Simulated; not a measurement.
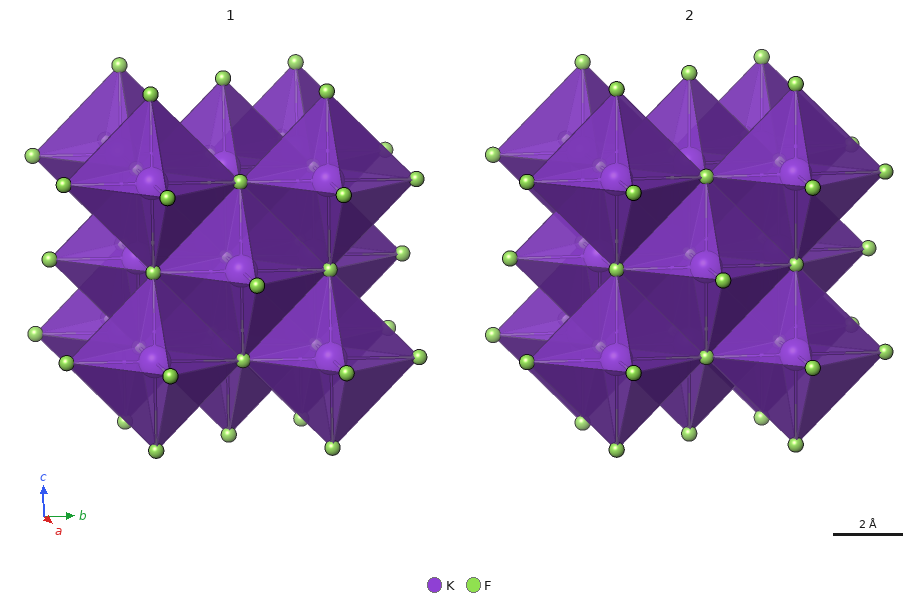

Two geometries of a crystal of KF (built on the rocksalt type) at its r2SCAN-relaxed geometry: one is the relaxed structure, the other was perturbed away from it. The picture is a polyhedral view of the conventional cell (4 times the calculation's cell), seen slightly off an axis. Lengths and directions refer to the drawn axes.

Computed with an electronic-structure code, DFT, r2SCAN, plane waves, PAW. (plane-wave cutoff 500 eV; k-point mesh 8 × 8 × 8; occupations fixed; no spin polarisation)

Question: Which one is perturbed?

Answer: Structure 1 is the perturbed one. The cell is strained by −4.0 % along [1 1 1] and none across it (volume −4.0 %). The atoms were relaxed with r2SCAN under that strain, and this is a single point on that geometry. Near-neighbour distances before and after: F–K 2.659 → 2.624 Å. The space group (tolerance 0.01 Å) goes from Fm-3m (No. 225) to R-3m (No. 166). The energy rises by 5.0 meV per atom. Pressure: 0.0 GPa before, 1.6 GPa after. The principal stresses (compression positive) are 2.1 GPa along [1 1 1] and 1.3 GPa across it. All forces vanish by symmetry.

Run times: of two timed runs behind this (r2SCAN single point; inputs of 2 atoms), the shorter took 2.8 s of wall time and the longer 3.3 s, on 2 threads (processor not recorded). The program was a development build.
